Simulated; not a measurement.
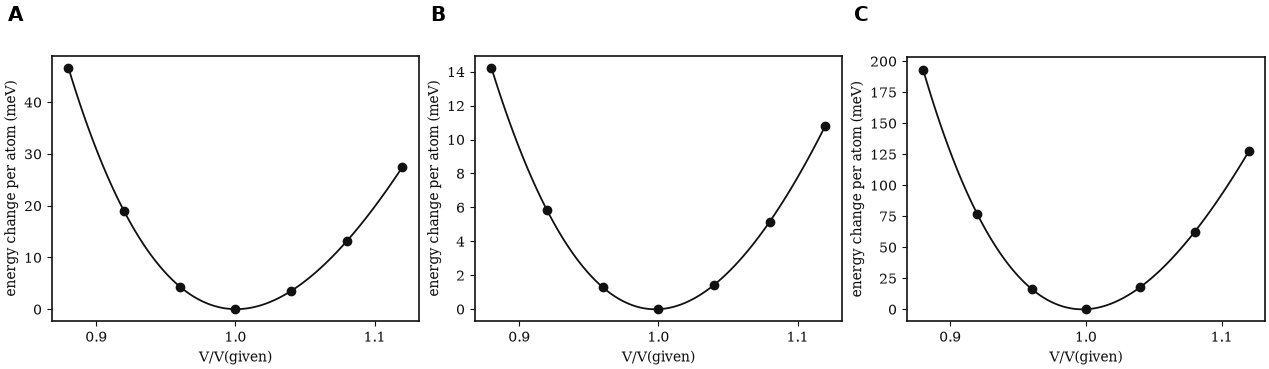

Each panel shows the energy change per atom against V/V(given) for one of these solids: Li, Fm-3m (No. 225), 21.1 Å³/atom; Rh, P6_3/mmc (No. 194), 14.3 Å³/atom; Zn, Pm-3m (No. 221), 18.9 Å³/atom.

How it was computed, with an electronic-structure code: plane-wave DFT, scalar-relativistic PAW made under PBE with cores redone for the functional, no dispersion; the given relaxed cell is scaled uniformly, energy at zero smearing counts from the unscaled cell, pressure at the given Fermi-Dirac smearing is positive in compression. Level: revPBE, no spin polarisation.

> Which panel belongs to which solid?

A is Zn (energy change per atom from 0.00 meV to 46.60 meV, V0 18.88 Å³/atom, B0 41.5 GPa); B is Li (energy change per atom from 0.00 meV to 14.22 meV, V0 21.07 Å³/atom, B0 13 GPa); C is Rh (energy change per atom from 0 meV to 193 meV, V0 14.28 Å³/atom, B0 241 GPa).

Timing: 21 timed runs behind this (revPBE equation of state) took 0.57 to 3.8 s of wall time each (median 0.98 s), on 2 threads of Intel Xeon Platinum 8259CL (Skylake/Cascade Lake) or Intel Xeon Platinum 8375C (Ice Lake), where recorded. Some shared hosts; development build.
